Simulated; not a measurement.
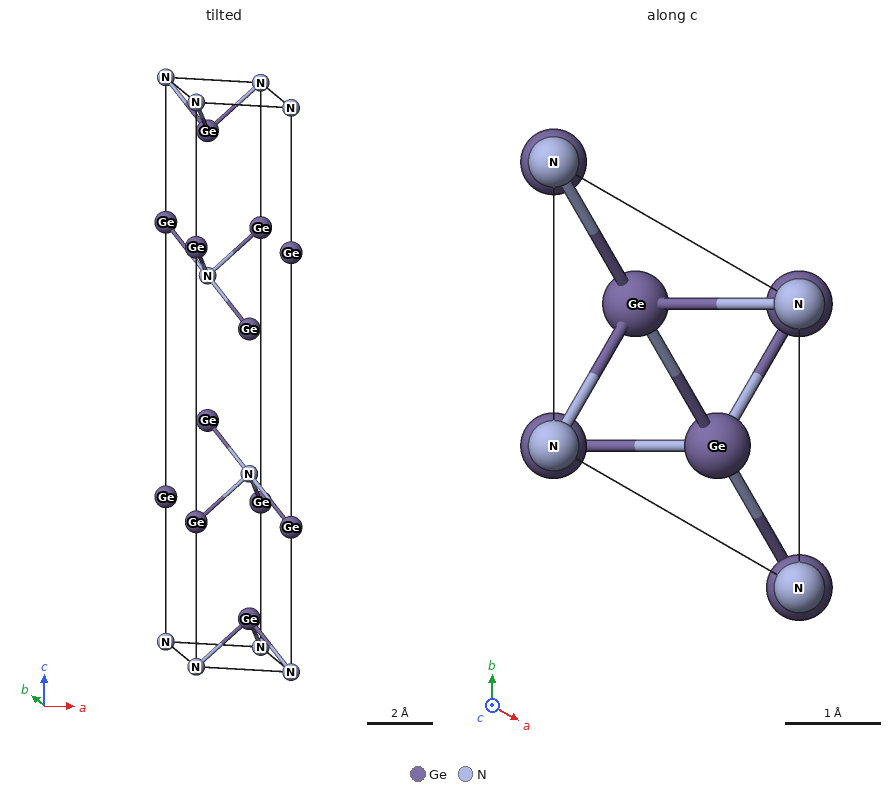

Ball-and-stick representation of a periodic structure, projected slightly off an axis and along the c axis. One conventional unit cell is framed, with atoms on its boundary repeated. Cell: a = 2.99 Å, b = 2.99 Å, c = 18.09 Å, α = 90.00°, β = 90.00°, γ = 120.00°.

Its origin is a structure type filled with these elements by a generator (whether the compound takes this form wasn't checked). Earlier steps of the study, as a rule a relaxation of our own, may have changed the cell and positions, so they can lie some per cent off the listed ones. It was the input of a calculation with the program.

Question: Notes on the structure:

Answer: The structure is one of Ge2N. The symmetry is that of R-3m (No. 166), on a rhombohedral (trigonal R) lattice. Atoms per cell: 9 (6 Ge, 3 N). Ge is coordinated by three N in a trigonal pyramidal arrangement at about 2.2 Å. Each N has six Ge in a distorted octahedral arrangement at about 2.2 Å. The contacts within bonding distance build Ge2N layers parallel to (001).

Run with DFT PBE, scalar-relativistic, plane waves, PAW and these settings: plane waves up to 420 eV, k-points about 0.14 Å⁻¹ apart, Gaussian smearing of 0.1 eV, no spin polarisation.

Question: Is the electronic structure metallic or gapped?

Answer: No gap: in this calculation bands cross the Fermi level.

Question: How are the electrons shared out in a Bader analysis?

Answer: Ge +0.72 e; N -1.45 e.

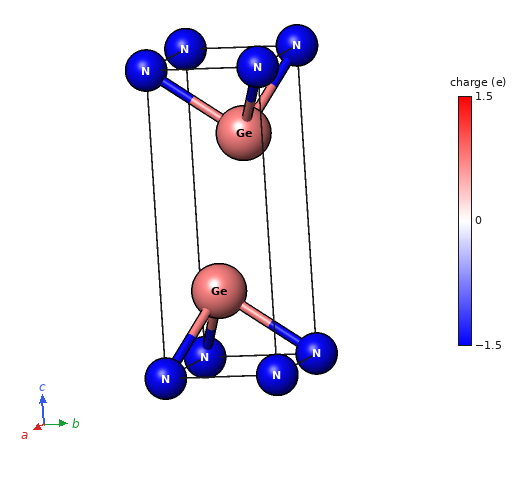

The atoms coloured by those charges. The run's cell of 3 atoms is drawn in a reduced setting, so axes and origin can differ from the first picture.

Question: Is this the optimised geometry for these settings?

Answer: Yes. All forces vanish to within 0.01 eV/Å. The pressure is 0.0 GPa, close to zero.

Time and hardware: the PBE single point behind this (3 atoms in its input) took 3.9 min of wall time on one thread of Intel Xeon at 2.5 GHz (Skylake/Cascade Lake), with a peak memory of 0.98 GiB. Command: `dft run input.yaml --threads 1 --pin off --max-ram 2560MiB --backend cpu --events-out ev --progress --plain --runs-dir out`. The host was shared, so the time is rough. The program was a development build.
